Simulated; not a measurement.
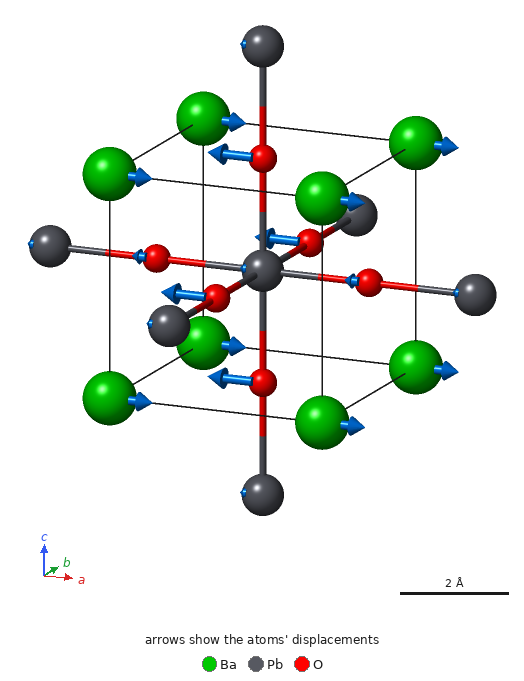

The lowest optical mode of solid BaPbO$_{3}$ (a generated structure) at a fixed volume, space group Pm-3m (No. 221), at the zone centre. The blue arrows are the displacements of the atoms (eigenvector over the root of the mass), of arbitrary overall length and sign. Style: ball-and-stick. Shown: the cell of the calculation, slightly off an axis. Only the shorter bonds are drawn.

Computed with DFT PBE+D3(BJ), scalar-relativistic, plane waves, PAW.

Input file:
```yaml
crystal:
  lattice:
    - [4.3149, 0.0, 0.0]
    - [0.0, 4.3149, 0.0]
    - [0.0, 0.0, 4.3149]
  atoms:
    - { symbol: Ba, position: [0.0, 0.0, 0.0] }
    - { symbol: Pb, position: [0.5, 0.5, 0.5] }
    - { symbol: O, position: [0.5, 0.5, 0.0] }
    - { symbol: O, position: [0.5, 0.0, 0.5] }
    - { symbol: O, position: [0.0, 0.5, 0.5] }
basis:
  ecutwfc: 420
kpoints:
  mp_grid: { grid: [8, 8, 8] }
hamiltonian:
  xc: pbe
  dispersion: d3bj
scf:
  occupations: { method: fermi_dirac, width: 0.15 }
output:
  eigenvalues: true
phonons:
  method: dfpt
  eigenvectors: true
```

Command:
```bash
dft run input.yaml --threads 2 --pin off --max-ram 5120MiB --backend cpu --events-out ev --progress --plain --runs-dir out
```

The frequencies depend somewhat on the k-mesh and the smearing.

Is the structure stable against all modes at this point?

Answer. Yes: this softest mode has a real frequency, and so have all others here. That speaks for this wave vector alone: the rest of the zone isn't judged here. This is the T₁u mode (triply degenerate; one member of the set is drawn) at 49 cm⁻¹, the lowest optical level, infrared-active by symmetry. All motion is along a; the kinetic energy is shared as Ba 49 %, O 44 %, Pb 7 %. In this calculation the crystal has no gap, so free carriers would screen its infrared response.

Timing: the PBE+D3(BJ) phonon run behind this took 65 s (wall time) on 2 threads of Arm Neoverse V2, with a peak memory of 1.2 GiB. The host was shared, so the time is rough. The program was a development build.
